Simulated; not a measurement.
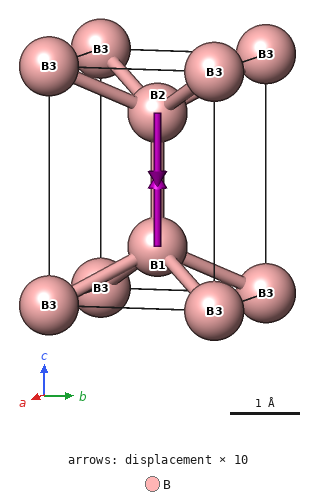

A relaxation of a crystal of B (a generated structure, set up in P4/mmm) (coarse preliminary run). The starting structure is drawn; purple arrows show the displacements (the part carried along by the change of the cell is left out), magnified 10 times.

The picture is a ball-and-stick view of the cell of the calculation, seen slightly off an axis.

All numbers below come from DFT PBE, scalar-relativistic, plane waves, PAW.

The input:
```yaml
crystal:
  lattice:
    - [2.51442529, 0.0, 0.0]
    - [0.0, 2.51442529, 0.0]
    - [0.0, 0.0, 3.49349049]
  atoms:
    - { symbol: B, position: [0.5, 0.5, 0.2196885] }
    - { symbol: B, position: [0.5, 0.5, 0.7803115] }
    - { symbol: B, position: [0.0, 0.0, 0.0] }
basis:
  ecutwfc: 420
kpoints:
  mp_grid: { grid: [6, 6, 6] }
hamiltonian:
  xc: pbe
scf:
  occupations: { method: gaussian, width: 0.1 }
  lower_state_search: "off"
output:
  forces: true
  stress: true
  eigenvalues: true
relax:
  adjacent_minimum: "off"
  f_tol: 0.04
  max_steps: 70
  cell: { stress_tol: 0.4 }
```

Command:
```bash
dft run input.yaml --threads 1 --pin off --max-ram 2560MiB --backend cpu --events-out ev --progress --plain --runs-dir out
```

What happened in the run?

The largest moves relative to the cell, 0.11 Å, are those of B1 and B2. B2 goes along −c. The volume changes by −4.4 %, with a = b 2.514 → 2.482 Å (−1.3 %), c 3.493 → 3.429 Å (−1.9 %). Near-neighbour distances that change, for instance: B1–B2 1.959 → 1.702 Å, B1–B2 (another image) 1.535 → 1.727 Å, B1–B3 1.937 → 1.956 Å. Bond angles that change, for instance: B3–B1–B3 133.3° → 127.6°, B2–B1–B3 113.3° → 116.2°, B2–B1–B3 66.7° → 63.8°. The space group stays P4/mmm (No. 123). After 5 accepted moves (7 points after the start) the energy has fallen by 0.583 eV per cell of the calculation. The largest force component goes from 5.1 to 0.005 eV/Å. Pressure: 3.32 GPa at the start and −0.09 GPa at the end. The line search rejected the trial step at point 4 of the run, counted from 0. At 1 point the geometry stayed and the basis and grid were re-selected for the new cell (energy shift of 1.3 meV per cell of the calculation at most each time).

Limits of the set-up: the k-point mesh may be coarse for a cell with partly filled bands.

Timing: the PBE cell relaxation behind this (3 atoms in its input) needed 9.2 s of wall time on one thread of Arm Neoverse N1, with a peak memory of 0.26 GiB. The host was shared, so the time is rough. The program was a development build.
